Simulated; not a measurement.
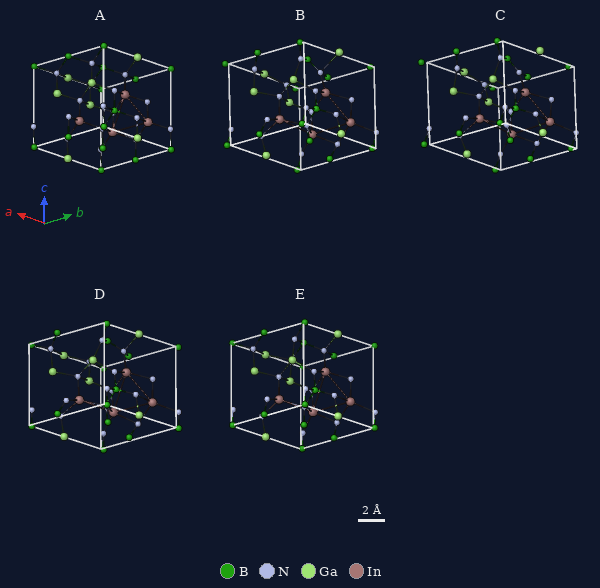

5 geometries from one relaxation of crystalline InGaBN3 (a generated structure, set up in P1) (coarse preliminary run), in shuffled order. The picture is a ball-and-stick view of the cell of the calculation, seen from a free direction.

Case: elements placed on the zinc blende lattice at random.

Theory: DFT PBE, scalar-relativistic, plane waves, PAW. (plane-wave cutoff 420 eV; k-point mesh 3 × 3 × 2; occupations gaussian; smearing width 0.1 eV; mesh shifted by (0, 0, 0.5); no spin polarisation; cell and atoms relaxed; force threshold 0.04 eV/Å; at most 50 steps)

> Order the frames from highest to lowest energy.

A, E, D, B, C. They are steps 0, 3, 6, 10, 20, at +881 meV per atom, +153 meV per atom, +66.7 meV per atom, +24.6 meV per atom relative to the last. After 17 accepted moves (20 points after the start) the energy has fallen by 881 meV per atom. Largest force component: 12 eV/Å at the start, 0.038 eV/Å at the end. Pressure: 41.98 GPa at the start and 0.00 GPa at the end. The line search rejected the trial step at point 15 of the run, counted from 0. At 2 points the geometry stayed and the basis and grid were re-selected for the new cell (energy shift of 10.5 meV per atom at most each time). An N atom moves most relative to the cell: 0.81 Å roughly along [−1 2 0]. By element the largest moves are N 0.81 Å, B 0.76 Å, Ga 0.37 Å, In 0.29 Å. The drawn cell changes as follows: a 6.107 → 6.416 Å (+5.1 %), b 6.107 → 6.671 Å (+9.2 %), c 7.480 → 7.544 Å (+0.9 %), α 90.0° → 92.3°, β 90.0° → 86.7°, γ 120.0° → 120.5°; the volume changes by +15.0 %. Some distances before and after: B–N 1.916 → 3.463 Å, B–N 1.909 → 3.375 Å, B–N 1.844 → 2.991 Å, Ga–N 1.883 → 2.856 Å. Near contacts open, among them: B–N (1.84 → 2.99 Å), B–N (1.91 → 3.38 Å), B–N (1.92 → 3.46 Å), Ga–N (1.88 → 2.86 Å). Among the angles between lasting bonds that change: B–N–B 110.0° → 132.8°, B–N–Ga 108.9° → 131.4°, In–N–In 108.8° → 86.7°. The space group stays P1 (No. 1). The run took 4 min on 4 threads of Arm Neoverse V2, on a shared host, peak memory 1 GiB.
